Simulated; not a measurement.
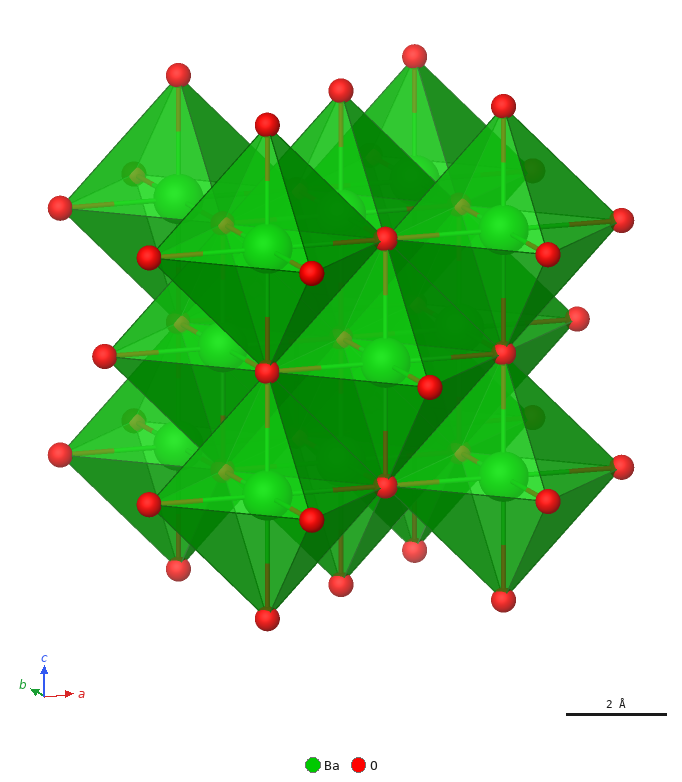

Fig. 1: The input geometry (polyhedral view of the cell 4 times as large as that of the calculation, set on its symmetry axes, seen slightly off an axis; polyhedra are completed across the faces of the cell).

Run report: BaO, band-structure calculation

The run: band-structure calculation of BaO (2 atoms in the cell). Method and program: DFT, PBE, PAW with the program's default frozen-core files, scalar-relativistic, no spin polarisation.

It belongs to a series of runs on one base structure; here: volume scaled by 0.75, PAW files.

## Input file
```yaml
crystal:
  lattice:
    - [0.0, 2.5352391187, 2.5352391187]
    - [2.5352391187, 0.0, 2.5352391187]
    - [2.5352391187, 2.5352391187, 0.0]
  atoms:
    - { symbol: Ba, position: [0.0, 0.0, 0.0] }
    - { symbol: O, position: [0.5, 0.5, 0.5] }
kpoints:
  mp_grid: { grid: [9, 9, 9] }
  band_path:
    path:
      - [0.0, 0.0, 0.0]
      - [0.5, 0.0, 0.5]
      - [0.625, 0.25, 0.625]
      - [0.375, 0.375, 0.75]
      - [0.0, 0.0, 0.0]
      - [0.5, 0.5, 0.5]
      - [0.5, 0.25, 0.75]
      - [0.5, 0.0, 0.5]
    npoints: 6
scf:
  occupations: { method: fermi_dirac, width: 0.03 }
hamiltonian:
  xc: pbe
  pseudopotentials: { kind: paw }
output:
  forces: true
  stress: true
  eigenvalues: true
  efg: { contact_densities: true }
  populations: true
```

Run on 1 thread of Intel Xeon (Sapphire Rapids), 16 GiB of memory available, shared host.

Launched with:
```bash
dft run input.yaml --threads 1 --pin off --max-ram 2048MiB --backend cpu --events-out ev --progress --plain --runs-dir out
```

## Log
```
Ba: output.efg is read without spin–orbit coupling, which moves field gradients at and beside such atoms by some per cent and up to a factor of two; PAW files take it under magnetization.noncollinear and magnetization.spin_orbit
Engine: dft, x86_64-unknown-linux-gnu
Pseudopotentials: kind: paw
Pseudopotential: Ba, paw, valence charge 10, recommended cutoff 420 eV (normal), Ba.paw
Pseudopotential: O, paw, valence charge 6, recommended cutoff 420 eV (normal), O.paw
Functional definition: PBE
  parameter kappa = 0.804
  parameter beta = 0.06672455060314922
  exchange = pbe_x(kappa = kappa, mu = beta*pi^2/3)
  correlation = pbe_c(beta = beta)
Crystal: 2 atoms, lattice volume = 32.590 Å³
Basis set: ecut = 420 eV, 609 PW (Γ), exchange–correlation on 48×48×48 points (8 copies of the dense FFT grid, shifted against one another)
Bands: 12, of which v1, the nominal top of the filled ones, is band 8 counted from 1 (7 counted from 0)
Symmetry: 48 space group operations
Space group: Fm-3m (ITA 225), of the structure as read, at distance tolerance 3.2e-5 Å
k-points: 35 of 729
Non-local potential: Ba, projectors of the file, l = 0: 3, l = 1: 2, l = 2: 2, l = 3: 2
Non-local potential: O, projectors of the file, l = 0: 2, l = 1: 2, l = 2: 1
PAW form: soft (Blöchl's): semilocal exchange-correlation on the pseudo side does not see the compensation charge
PAW one-centre angular grid: Ba, 194 points (default); XC on 64 Gauss nodes
PAW one-centre angular grid: O, 110 points (default); XC on 64 Gauss nodes
Initial density: superposition of atomic densities (neutral atoms: chi_scale 0, normalization atom), corrected by the library's trained network
Initial wavefunctions: pseudopotential atomic-orbital guess
Functional: x = pbe(κ = 0.804, μ = 0.2195149727645171), c = pbe(β = 0.06672455060314922)
SCF iter   1: F=—  HF=-6518.583630 eV  |F-HF|=—  |Δ(HF+E_count)|=         —  Δρ=3.55e-3  dr2=3.87e-3  ethr=1.77e-3  ⟨swp⟩=8.0  Hψ=3525  notcnv=0
preconditioner: auto → none  [insulator: Δε(μ)=0.878 eV  Ē_g=14.252 eV  σ=0.030 eV  W_gap=1.00  n_scr=8 (ndim 8)  ℏωp=24.3 eV  f_vac=0.000  D(μ)=0.00/eV (n_scr^D=0)  ε∞_Penn≈3.9]
SCF iter   2: F=—  HF=-6518.583230 eV  |F-HF|=—  |Δ(HF+E_count)|=   4.00e-4  Δρ=7.78e-4  dr2=1.75e-4  ethr=2.42e-5  ⟨swp⟩=2.6  Hψ=1031  notcnv=0
SCF iter   3: F=—  HF=-6518.583320 eV  |F-HF|=—  |Δ(HF+E_count)|=   8.99e-5  Δρ=2.93e-4  dr2=2.82e-5  ethr=1.09e-6  ⟨swp⟩=2.1  Hψ=758  notcnv=0
SCF iter   4: F=—  HF=-6518.583344 eV  |F-HF|=—  |Δ(HF+E_count)|=   2.43e-5  Δρ=5.61e-5  dr2=9.80e-7  ethr=1.76e-7  ⟨swp⟩=2.3  Hψ=624  notcnv=0
iter 5 did not close the SCF: its close was put off for the readings that it lacked (scf_convergence_deferred on its scf_iter line)
SCF iter   5: F=-6518.583346 eV  HF=-6518.583346 eV  |F-HF|=7.86e-9  |Δ(HF+E_count)|=   1.72e-6  Δρ=8.92e-6  dr2=2.30e-8  ethr=6.13e-9  ⟨swp⟩=2.0  Hψ=676  notcnv=0
SCF iter   6: F=-6518.583346 eV  HF=-6518.583346 eV  |F-HF|=4.31e-10  |Δ(HF+E_count)|=   6.64e-9  Δρ=1.24e-6  dr2=5.82e-10  ethr=1.43e-10  ⟨swp⟩=3.2  Hψ=1610  notcnv=0
SCF 1 converged in 6 iterations: F = -6518.583346 eV  dr2 = 5.82e-10
  greatest PAW one-centre occupation: 0.957 electrons in one spin orbital (limit 2), on the Ba atom at site 0 (counted from 0), in its partial waves of l = 0
```

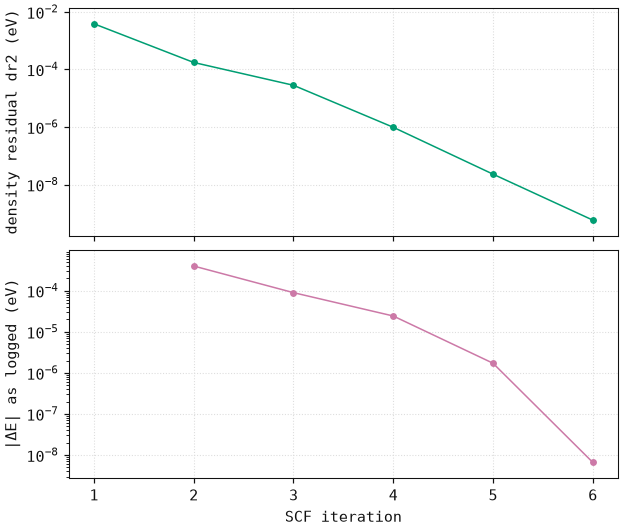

Fig. 2: Convergence of the self-consistent field: density residual dr2 and size of the energy change against the SCF iteration. The residual falls at every step.

```
NSCF: frozen V_eff on 43 k-points
SCF converged after 6 iterations
Free energy (F): -6518.583346 eV
Harris-Foulkes:  -6518.583346 eV  (|F-HF|=4.31e-10)
Internal energy: -6518.583346 eV  (E = F + TS)
E sigma→0 (E₀):  -6518.583346 eV
Entropy (-TS):   -0.000000 eV (-0.000 meV/atom)
Fermi energy:    13.330433 eV
--- Per-component energies (eV) ---
  E_band       = 44.629425
  E_kinetic    = 356.550667
  E_local      = -447.937092  (includes V_loc(G=0)·N_el)
  E_nonlocal   = 106.591737
  E_hartree    = 169.472244
  E_xc         = -247.469288
  E_vxc        = -237.270545  (∫ρ·V_xc dr)
  E_paw        = -5384.713175  (= ΣΔE_a)
  E_vpaw       = -72.251866  (= ΣTr[D̂ρ^β])
  E_aug_tail   = 0.002472  (compensation charges beyond the density's cutoff)
  E_ewald      = -1071.080910
  E_smearing   = -0.000000  (= −TS)
  E_closure    = -0.000000  (closes the sum)
  Σ components = -6518.583346   (vs F -6518.583346, Δ=0.00e0)
--- Forces (eV/Å), atoms counted from 1 ---
  atom   1  Ba    -0.00000000     0.00000000     0.00000000
  atom   2  O      0.00000000    -0.00000000    -0.00000000
  max |Σ_I F_I| component: 2.33e-29 eV/Å
--- Stress (GPa, compression-positive) ---
       37.464873      -0.000000      -0.000000
        0.000000      37.464873      -0.000000
        0.000000      -0.000000      37.464873
  P = ⅓ Tr σ = 37.4649 GPa (374.649 kbar)
--- PAW observables at the nuclei: V_zz in 10²¹ V/m², potentials from the cell's mean, atoms counted from 1 ---
  atom   1  Ba V_zz =    -0.000000   η = 0.0000   by run symmetry: forbidden
            electrostatic potential = -9631.658910 V   contact ρ = 2065474.811629 e/Å³
  atom   2  O  V_zz =    +0.000000   η = 0.0000   by run symmetry: forbidden
            electrostatic potential = -632.494318 V   contact ρ = 2157.936980 e/Å³
--- Band table (eV; the first three rows and the last of 35) ---
  k-point 0: bands = ["-13.4648", "-2.9752", "2.8413", "2.8413", "2.8413", "11.4900", "11.4900", "11.4900", "17.2068", "17.2068", "17.2068", "17.7757"]
  k-point 1: bands = ["-13.3850", "-3.1828", "2.8056", "2.8212", "2.8212", "11.2073", "11.2558", "11.2558", "16.8864", "17.4760", "17.4760", "18.4139"]
  k-point 2: bands = ["-13.1714", "-3.7107", "2.7175", "2.7724", "2.7724", "10.6105", "10.7308", "10.7308", "16.7430", "18.2362", "18.2362", "19.8606"]
  k-point 34: bands = ["-12.4908", "-4.1656", "0.6510", "0.8133", "2.7929", "10.2256", "12.3278", "12.4005", "16.4706", "17.8100", "21.0799", "22.3701"]
--- Löwdin populations: 2 sites ---
  site symbol       q [e]
     0     Ba      8.2550
     1      O      7.3780
  spilling = 0.022937 (of n_electrons = 16.000000)
```

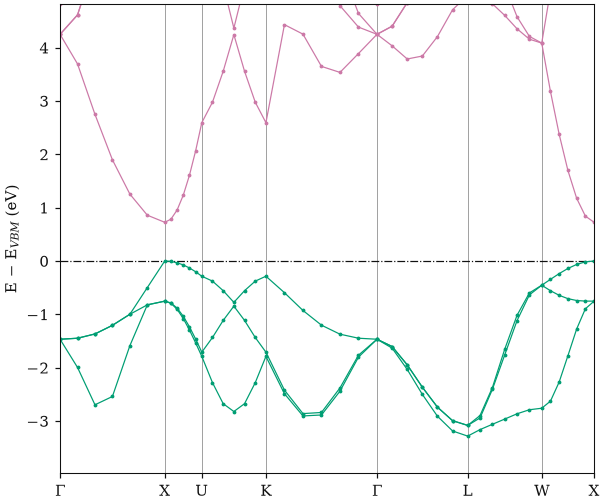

Fig. 3: Band structure along Γ–X–U–K–Γ–L–W–X, with energies from the valence-band top. There is a gap of 0.72 eV on this path, direct, at X.

## Results in brief

```tsv
quantity	value
outcome	converged
space group (tolerance 0.01 Å)	Fm-3m (225)
electrons treated	16
free energy	−6518.5833 eV
Fermi energy	13.330 eV
pressure	37.46 GPa
field gradient V_zz (10²¹ V/m²)	zero at all sites
electronic character	gap of 0.72 eV
largest force (length of the vector)	under 0.001 eV/Å
wall time	2.5 s
peak memory	0.39 GiB
```

The program warns: the field gradients leave out spin–orbit coupling. The cell is under a pressure of 37 GPa at this level, so it is not at its volume of zero pressure.
